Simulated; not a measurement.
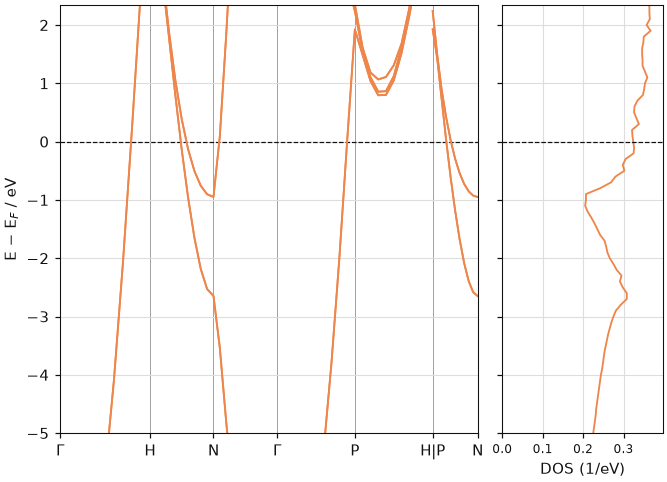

Band structure and density of states. Energies are counted from the Fermi level.

Question: Which of these calculations gave it?
A. Os, space group P6_3/mmc (No. 194), 2 atoms in the cell, hcp type; r2SCAN
B. Cd, space group P6_3/mmc (No. 194), 2 atoms in the cell, hcp type; PBE+SOC
C. Ir, space group P6_3/mmc (No. 194), 2 atoms in the cell, hcp type; HSE06
D. Zn, space group Im-3m, 1 atom in the cell, bcc type; PBE+SOC

Answer: D. A metal: 4 spinor bands cross the Fermi level along this path (the two partners of a degenerate pair count as two). Bands cross the Fermi level on Γ–H, H–N, N–Γ, Γ–P and P–N, and not on P–H. A body-centred cubic lattice: the path Γ–H–N–Γ–P–H|P–N runs through the special points of its Brillouin zone.

Computed with an electronic-structure code: DFT PBE, spin-orbit coupling, plane waves, PAW, 18×18×18 k mesh, 600 eV cutoff, Gaussian smearing of 0.05 eV.

Timing: 4 timed runs behind this took 25 s to 2.4 min of wall time each, on 2 to 8 threads (processor not recorded). Among them: r2SCAN single point, 25 s on 2 threads; HSE06 single point, 2.4 min on 4 threads. This isn't a like-for-like benchmark. The program was a development build.
